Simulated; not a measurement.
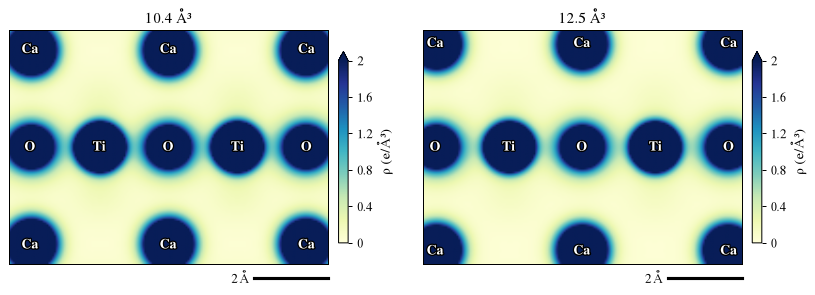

CaTiO₃. The valence pseudo-density of cells scaled evenly to different volumes (given per atom above each panel), on the (011̄) plane of each (indices in the axes of the cell below), at one length scale and on one colour scale.

Started from the cubic perovskite prototype, which need not be the ambient phase; computed without spin polarisation.

All numbers below come from DFT, r2SCAN, plane waves, PAW.

In a PAW calculation such maps are meaningful between the atoms, not at the nuclei.

The largest cell:

```
CELL_PARAMETERS angstrom
3.96758 0.00000 0.00000
0.00000 3.96758 0.00000
0.00000 0.00000 3.96758
ATOMIC_POSITIONS crystal
Ca 0.00000 0.00000 0.00000
Ti 0.50000 0.50000 0.50000
O 0.50000 0.50000 0.00000
O 0.50000 0.00000 0.50000
O 0.00000 0.50000 0.50000
```

| volume (Å³/atom) | Ti–O contact in the plane (Å) | ρ at its midpoint (e/Å³) | pressure (GPa) | gap on the mesh (eV) | 
| --- | --- | --- | --- | --- |
| 10.43 | 1.868 | 0.860 | 21.7 | 2.51 | 
| 11.78 | 1.945 | ? | ? | ? | 
| 12.49 | 1.984 | 0.655 | −14.2 | 2.13 | 

### Estimate the missing row, and compare with the calculation.

Over the known rows ln ρ falls by 2.35 per Å of Ti–O distance (the line through the two), which gives 0.718 e/Å³ at 1.945 Å; the calculation gives 0.719 e/Å³. For the pressure, a straight line in volume between the neighbouring rows gives −1.8 GPa; the calculation gives −5.4, lower because pressure rises ever faster on compression. For the gap on the mesh, a straight line in volume between the neighbouring rows gives 2.26 eV; the calculation gives 2.26.

Cost: 3 timed runs behind this (r2SCAN single point; inputs of 5 atoms) needed 2.3 to 2.6 s of wall time each, on 2 threads of AMD EPYC 7R13 (Zen 3). Launch command: `dft run input.yaml --threads 2 --pin off --max-ram 29491MiB --backend cpu --events-out ev --progress --plain --runs-dir out`. The hosts were shared, and the program was a development build.
